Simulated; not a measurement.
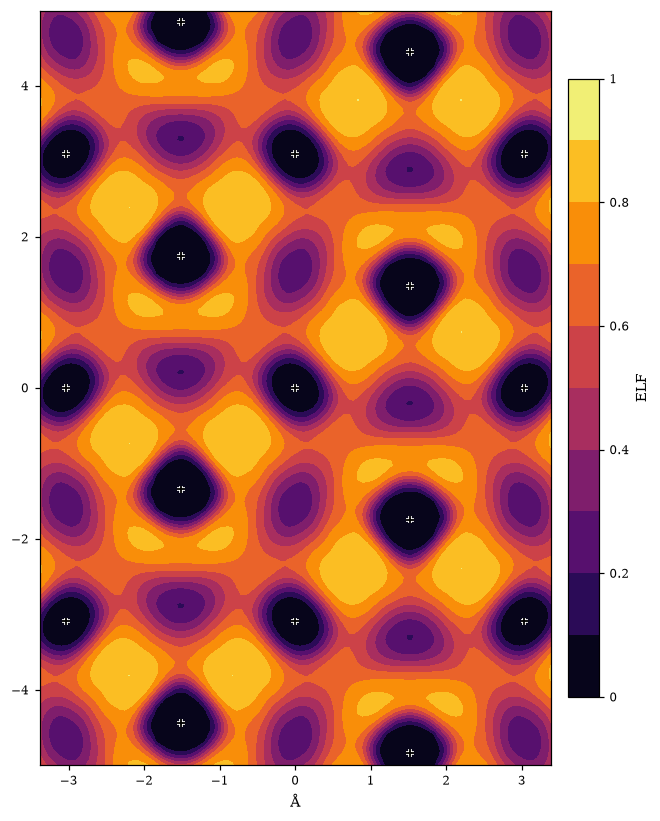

The electron localisation function on a plane through atoms (crosses mark nuclei in the plane).

All numbers below come from DFT PBE, scalar-relativistic, plane waves, PAW.

Candidates:
A. BP, a = 6.07 Å, b = 4.33 Å, c = 3.09 Å, α = 90.00°, β = 90.00°, γ = 90.00°. Space group Pmma; a structure generated by program, which may or may not match a known phase.
B. MnO, a = 2.97 Å, b = 2.97 Å, c = 5.18 Å, α = 90.00°, β = 90.00°, γ = 90.00°. Space group P4₂/mmc; a structure generated by program, which may or may not match a known phase; spin-polarised.
C. LiF, a = 4.90 Å, b = 4.90 Å, c = 2.93 Å, α = 90.00°, β = 90.00°, γ = 120.00°. Space group P3₁21; a structure generated by program, which may or may not match a known phase.

> Which candidate gave the map?

Candidate A: BP on the (010) plane of the conventional cell, which holds B and P. B–P (2.03 Å): the ELF peaks at about 0.90 between the atoms.

Cost: 3 timed runs behind this (PBE cell relaxation; inputs of 4 to 8 atoms) took 22 s to 4.4 min of wall time each, on one thread of Arm Neoverse V2 or Intel Xeon 6975P-C (Granite Rapids). The hosts were shared with other jobs. The program was a development build.
